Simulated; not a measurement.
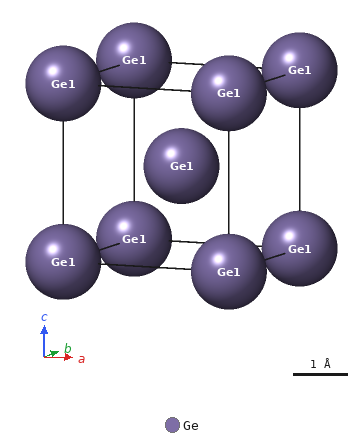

The input geometry (spheres-only view of the cell 2 times as large as that of the calculation, set on its symmetry axes, seen slightly off an axis; atoms are numbered from 1 in the order of the input).

## Geometry relaxation, with input and output: Ge

Ge (1 atom in the cell), computed with DFT, PBE, all-electron LAPW, scalar-relativistic, no spin polarisation.

It belongs to a series of runs on one base structure; here: bcc relaxed, LAPW. Figures and captions count atoms from 1; the log counts them from 0 in places.

### Input file
```yaml
crystal:
  lattice:
    - [-1.6851459498, 1.6851459498, 1.6851459498]
    - [1.6851459498, -1.6851459498, 1.6851459498]
    - [1.6851459498, 1.6851459498, -1.6851459498]
  atoms:
    - { symbol: Ge, position: [0.0, 0.0, 0.0] }
kpoints:
  mp_grid: { grid: [17, 17, 17] }
scf:
  occupations: { method: fermi_dirac, width: 0.05 }
hamiltonian:
  xc: pbe
  pseudopotentials: { kind: all_electron, lapw: { basis_error: 0.0005 } }
output:
  forces: true
  stress: true
  eigenvalues: true
  populations: true
relax:
  f_tol: 0.005
  max_steps: 25
  cell: {}
```

Run as:
```bash
dft run input.yaml --threads 1 --pin off --max-ram 3072MiB --backend cpu --events-out ev --progress --plain --runs-dir out
```

### The program's output
```
The last accepted step is kept in [file] (removed where the run ends without a failure and the disk answers)
Ge: projections on atomic orbitals take those of the free atom 1s2 2s2 2p6 3s2 3p6 3d10 4s2 4p2, of charge +0.00 (hamiltonian.pseudopotentials.projection_atoms)
LAPW: plane waves up to 7.878 Å⁻¹, error target 5.0e-4 eV per atom; small_component_spin mean_spin; Ge in spheres of 1.416 Å, 22 of its electrons in bands, Dirac shells [] (how accurate: hamiltonian.pseudopotentials.lapw.basis_error, Limitations)
Engine: dft, aarch64-unknown-linux-gnu
Pseudopotentials: kind: all_electron
Pseudopotential: Ge, LAPW, valence charge 22, lapw/all_electron/scalar/gaussian/Ge, Koelling and Harmon's equation, gaussian nucleus
Functional definition: PBE
  parameter kappa = 0.804
  parameter beta = 0.06672455060314922
  exchange = pbe_x(kappa = kappa, mu = beta*pi^2/3)
  correlation = pbe_c(beta = beta)
Crystal: 1 atoms, lattice volume = 19.141 Å³
Basis set: ecut = 236.44628389660593 eV, 141 PW (Γ), exchange–correlation at level 2
Bands: 15, of which v1, the nominal top of the filled ones, is band 11 counted from 1 (10 counted from 0)
Symmetry: 48 space group operations
Space group: Im-3m (ITA 229), of the structure as read, at distance tolerance 2.7e-5 Å
k-points: 165 of 4913
Non-local potential: Ge, projectors of the file, none
Initial density: superposition of atomic densities (chi_scale 0.1, normalization cell)
Initial wavefunctions: plane waves of lowest kinetic energy (no species holds an atomic orbital)
Functional: x = pbe(κ = 0.804, μ = 0.2195149727645171), c = pbe(β = 0.06672455060314922)
iter 1 solved again at ethr=2.11e-5 eV; its pass at ethr=1.00e-1 eV (dr2=4.63e-3 eV) is discarded
SCF iter   1: F=—  HF=-57115.985302 eV  |F-HF|=—  |Δ(HF+E_count)|=         —  Δρ=6.75e-3  dr2=4.67e-3  ethr=2.11e-5  ⟨swp⟩=3.5  Hψ=17595  notcnv=0
preconditioner: auto → Kerker (q_TF=auto, 2.792 Å⁻¹)  [metal: Δε(μ)=0.021 eV  Ē_g=26.696 eV  σ=0.050 eV  W_gap=0.10  n_scr=12 (ndim 8)  ℏωp=31.8 eV  f_vac=0.000  D(μ)=0.37/eV (n_scr^D=0)]
SCF iter   2: F=—  HF=-57115.973937 eV  |F-HF|=—  |Δ(HF+E_count)|=   1.14e-2  Δρ=3.91e-3  dr2=1.74e-3  ethr=2.11e-5  ⟨swp⟩=2.0  Hψ=7119  notcnv=0
SCF iter   3: F=—  HF=-57115.972695 eV  |F-HF|=—  |Δ(HF+E_count)|=   1.24e-3  Δρ=2.26e-3  dr2=6.74e-4  ethr=7.93e-6  ⟨swp⟩=2.0  Hψ=7118  notcnv=0
SCF iter   4: F=—  HF=-57115.972507 eV  |F-HF|=—  |Δ(HF+E_count)|=   1.88e-4  Δρ=1.03e-3  dr2=1.70e-4  ethr=3.07e-6  ⟨swp⟩=2.0  Hψ=7117  notcnv=0
iter 5 solved again at ethr=2.41e-8 eV; its pass at ethr=7.74e-7 eV (dr2=5.30e-6 eV) is discarded
SCF iter   5: F=—  HF=-57115.972609 eV  |F-HF|=—  |Δ(HF+E_count)|=   1.02e-4  Δρ=1.59e-4  dr2=5.28e-6  ethr=2.41e-8  ⟨swp⟩=2.0  Hψ=12235  notcnv=0
SCF iter   6: F=—  HF=-57115.972609 eV  |F-HF|=—  |Δ(HF+E_count)|=   5.42e-7  Δρ=5.02e-5  dr2=3.99e-7  ethr=2.40e-8  ⟨swp⟩=2.0  Hψ=7117  notcnv=0
SCF iter   7: F=-57115.972609 eV  HF=-57115.972609 eV  |F-HF|=6.77e-9  |Δ(HF+E_count)|=   1.45e-7  Δρ=9.11e-6  dr2=1.25e-8  ethr=1.82e-9  ⟨swp⟩=2.0  Hψ=7117  notcnv=0
SCF 1 converged in 7 iterations: F = -57115.972609 eV  dr2 = 1.25e-8
relax step   1: F+E_penalty+E_count = -57115.97260947 eV  Δ(F+E_penalty+E_count) = +0.000e0 eV  max|allowed force component| = 0.000e0 eV/Å  Δτ_max = 0.0000 Å  P = +0.034 GPa  Ω = 19.141 Å³  (7 SCF iters, accepted)
Initial density: handed on by an earlier stage of this run
Initial wavefunctions: those handed on with the density
iter 1 solved again at ethr=5.47e-11 eV; its pass at ethr=1.00e-1 eV (dr2=1.20e-8 eV) is discarded
SCF iter   1: F=—  HF=-57115.972609 eV  |F-HF|=—  |Δ(HF+E_count)|=         —  Δρ=8.89e-6  dr2=1.21e-8  ethr=5.47e-11  ⟨swp⟩=4.2  Hψ=12609  notcnv=0
preconditioner: auto → Kerker (q_TF=auto, 2.792 Å⁻¹)  [metal: Δε(μ)=0.047 eV  Ē_g=27.025 eV  σ=0.050 eV  W_gap=0.23  n_scr=12 (ndim 8)  ℏωp=31.8 eV  f_vac=0.000  D(μ)=0.40/eV (n_scr^D=0)]
SCF iter   2: F=-57115.972609 eV  HF=-57115.972609 eV  |F-HF|=3.21e-9  |Δ(HF+E_count)|=   4.87e-9  Δρ=6.32e-6  dr2=6.47e-9  ethr=5.47e-11  ⟨swp⟩=2.0  Hψ=7117  notcnv=0
SCF 2 converged in 2 iterations: F = -57115.972609 eV  dr2 = 6.47e-9
relax step   2: F+E_penalty+E_count = -57115.97260947 eV  Δ(F+E_penalty+E_count) = -4.584e-10 eV  max|allowed force component| = 0.000e0 eV/Å  Δτ_max = 0.0000 Å  P = +0.034 GPa  Ω = 19.141 Å³  stress off target by 3.37e-2 GPa  SCF on the basis re-selected at this cell (its energy is not comparable with the rows above)  (2 SCF iters)
basis re-selected at this cell: Δ(F+E_penalty+E_count) = -4.584e-10 eV, ΔP = -0.000 GPa vs the last step (what re-selecting the basis moved, after the strain that the cell walked since its last selection, with what the two solves' SCF thresholds leave and, on support functions, any second-order correction that the steps lacked; it is no measure of the basis error at this ecutwfc). This SCF's stress stands 3.37e-2 GPa from its target on what of the cell is left free (relax.cell.stress_tol is 5.00e-2 GPa) and its largest allowed force component is 0.00e0 eV/Å (relax.f_tol is 5.00e-3 eV/Å): within both
SCF converged after 2 iterations
Free energy (F): -57115.972609 eV
Harris-Foulkes:  -57115.972609 eV  (|F-HF|=3.21e-9)
Internal energy: -57115.969241 eV  (E = F + TS)
E sigma→0 (E₀):  -57115.970925 eV
Entropy (-TS):   -0.003369 eV (-3.369 meV/atom)
Fermi energy:    12.546187 eV
--- Per-component energies (eV) ---
  E_band       = -985.890514
  E_kinetic    = 58313.482090
  E_xc         = -2169.676900
  E_electrostatic = -113259.774430  (all electrons and nuclei)
  E_smearing   = -0.003369  (= −TS)
  E_closure    = 0.000000  (closes the sum)
  E_atoms      = -57111.799917  (free atoms, spherical and without spin; not in F)
  Σ components = -57115.972609   (vs F -57115.972609, Δ=0.00e0)
  Basis errors (estimates in eV, not in F): energy 1.3e-4 per atom: plane waves 1.3e-4 (6.9e-5 summed), levels above the bands 2.8e-109, relativity 9.8e-9, radial functions 1.3e-6, core shells 2.3e-15; eigenvalues (radial functions only) 4.1e-5; not estimated: angular momenta, meshes, grids; target (lapw.basis_error) 5.0e-4; muffin-tin radii Ge 1.416 Å
--- Forces (eV/Å), atoms counted from 1 ---
  atom   1  Ge    -0.00000000    -0.00000000     0.00000000
  max |Σ_I F_I| component: 8.22e-33 eV/Å
--- Stress (GPa, compression-positive) ---
        0.033719       0.000000      -0.000000
        0.000000       0.033719       0.000000
       -0.000000       0.000000       0.033719
  P = ⅓ Tr σ = 0.0337 GPa (0.337 kbar)
--- Band table (eV; the first three rows and the last of 165) ---
  k-point 0: bands = ["-151.2886", "-98.4180", "-98.4180", "-98.4180", "-12.2215", "-12.2215", "-12.2215", "-12.1396", "-12.1396", "-0.4951", "21.5558", "21.5558", "21.5558", "27.2614", "27.2614"]
  k-point 1: bands = ["-151.2886", "-98.4181", "-98.4180", "-98.4180", "-12.2225", "-12.2202", "-12.2171", "-12.1407", "-12.1397", "-0.4047", "20.8290", "21.2110", "21.4676", "26.6191", "26.7257"]
  k-point 2: bands = ["-151.2885", "-98.4182", "-98.4181", "-98.4180", "-12.2253", "-12.2166", "-12.2046", "-12.1436", "-12.1401", "-0.1337", "19.1065", "20.4277", "21.2135", "25.5347", "25.5886"]
  k-point 164: bands = ["-151.2884", "-98.4193", "-98.4192", "-98.4192", "-12.2373", "-12.2364", "-12.1031", "-12.1031", "-12.1028", "9.5318", "12.1381", "12.1447", "12.1447", "16.9708", "17.3030"]
--- Relaxed structure (1 steps of the walk, 1 accepted, 1 SCFs on fresh bases) ---
  F+E_penalty+E_count = -57115.97260947 eV   max|allowed force component| = 0.000e0 eV/Å   (the final SCF, on the basis selected at the relaxed cell)
  cell:  # Å, volume = 19.1413 Å³
    - [-1.6851459498, 1.6851459498, 1.6851459498]
    - [1.6851459498, -1.6851459498, 1.6851459498]
    - [1.6851459498, 1.6851459498, -1.6851459498]
  atoms:
    - { symbol: Ge, position: [0.0, 0.0, 0.0] }
--- Löwdin populations: 1 site ---
  site symbol       q [e]
     0     Ge     31.9671
  spilling = 0.001027 (of n_electrons = 32.000000)
```

### File populations.tsv
```
# site	symbol	l	j	q
# orbitals = lowdin
# n_electrons = 32.000000
# spilling = 0.001027
# projection_atom_Ge: 1s2 2s2 2p6 3s2 3p6 3d10 4s2 4p2
0	Ge	0_1S	-	1.999996
0	Ge	0_2S	-	1.999780
0	Ge	0_3S	-	1.994993
0	Ge	0_4S	-	1.677721
0	Ge	1_2P	-	5.999996
0	Ge	1_3P	-	5.998348
0	Ge	1_4P	-	2.298466
0	Ge	2_3D	-	9.997834
```

### Trajectory as extended XYZ (Å, eV, eV/Å), 2 frames, from step=1 to step=2
```
1
Lattice="-1.6851 1.6851 1.6851 1.6851 -1.6851 1.6851 1.6851 1.6851 -1.6851" Properties=species:S:1:pos:R:3:forces:R:3 step=1 energy=-57115.97261 pressure_GPa=0.03
Ge    0.0000    0.0000    0.0000    0.0000   0.0000   0.0000
1
Lattice="-1.6851 1.6851 1.6851 1.6851 -1.6851 1.6851 1.6851 1.6851 -1.6851" Properties=species:S:1:pos:R:3:forces:R:3 step=2 energy=-57115.97261 pressure_GPa=0.03
Ge    0.0000    0.0000    0.0000    0.0000   0.0000   0.0000
```

### Results in brief

```csv
quantity,value
outcome,converged
space group (tolerance 0.01 Å),Im-3m (229)
electrons in bands,22
free energy,−57115.9726 eV
Fermi energy,12.546 eV
pressure,0.03 GPa
final volume,19.14 Å³
largest force (length of the vector) at the end,under 0.001 eV/Å
final cell,"a = 2.919 Å, b = 2.919 Å, c = 2.919 Å, α = 109.47°, β = 109.47°, γ = 109.47°"
hardware,"1 thread of Arm Neoverse V2, 24 GiB of memory available, shared host"
wall time,13 s
peak memory,0.32 GiB
```
